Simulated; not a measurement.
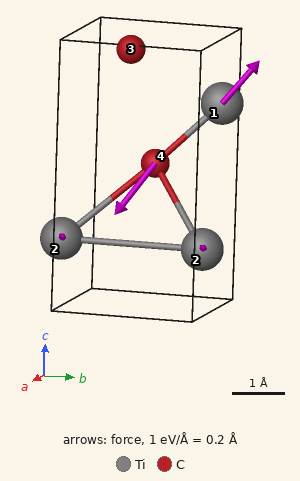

Starting geometry of crystalline TiC (a generated structure, set up in P1) (coarse preliminary run) with the computed forces as purple arrows. Style: ball-and-stick. Shown: the cell of the calculation, slightly off an axis.

Theory: DFT PBE, scalar-relativistic, plane waves, PAW. Settings: plane-wave cutoff 420 eV; k-point mesh 8 × 8 × 4; occupations gaussian; smearing width 0.2 eV; no spin polarisation; cell and atoms relaxed; force threshold 0.025 eV/Å; at most 60 steps.

Question: What follows when this structure is relaxed?

Answer: It isn't relaxed: the largest force vector, on C4, is 6.45 eV/Å. The final displacements follow the starting forces only in part (cosine between the two patterns 0.68). After 11 accepted moves (14 points after the start) the energy has fallen by 3.940 eV per cell of the calculation. The largest force component goes from 5.5 to 0.0002 eV/Å. The pressure goes from 12.94 to 0.00 GPa. At 3 points the geometry stayed and the basis and grid were re-selected for the new cell (energy shift of 0.277 eV per cell of the calculation at most each time). The largest move relative to the cell is that of C4, 0.21 Å roughly along [1 −2 −1]. Largest moves by element: C 0.21 Å, Ti 0.18 Å. Cell: a 2.839 → 3.065 Å (+8.0 %), b 2.836 → 3.065 Å (+8.1 %), c 5.276 → 5.304 Å (+0.5 %), α 91.8° → 106.8°, β 96.9° → 90.0°, γ 90.8° → 120.0°. Volume −3.5 %. Among the contacts that change: Ti1–Ti2 4.042 → 3.063 Å, Ti1–Ti1 3.983 → 3.065 Å, Ti2–C3 2.971 → 2.166 Å, Ti1–Ti2 (another image) 3.838 → 3.062 Å. New bonds form: Ti2–C3 (2.97 → 2.17 Å), Ti2–C4 (2.75 → 2.17 Å). Among the angles between lasting bonds that change: Ti1–C3–Ti2 120.2° → 90.0°, Ti1–C3–Ti1 115.1° → 90.0°, Ti1–C4–Ti1 110.7° → 90.0°. The space group (tolerance 0.01 Å) goes from P1 (No. 1) to Fm-3m (No. 225).

The PBE cell relaxation behind this (4 atoms in its input) took 3.3 min of wall time on one thread of Arm Neoverse V2, with a peak memory of 0.43 GiB. Command: `dft run input.yaml --threads 1 --pin off --max-ram 2560MiB --backend cpu --events-out ev --progress --plain --runs-dir out`. The host was shared, and the program was a development build.
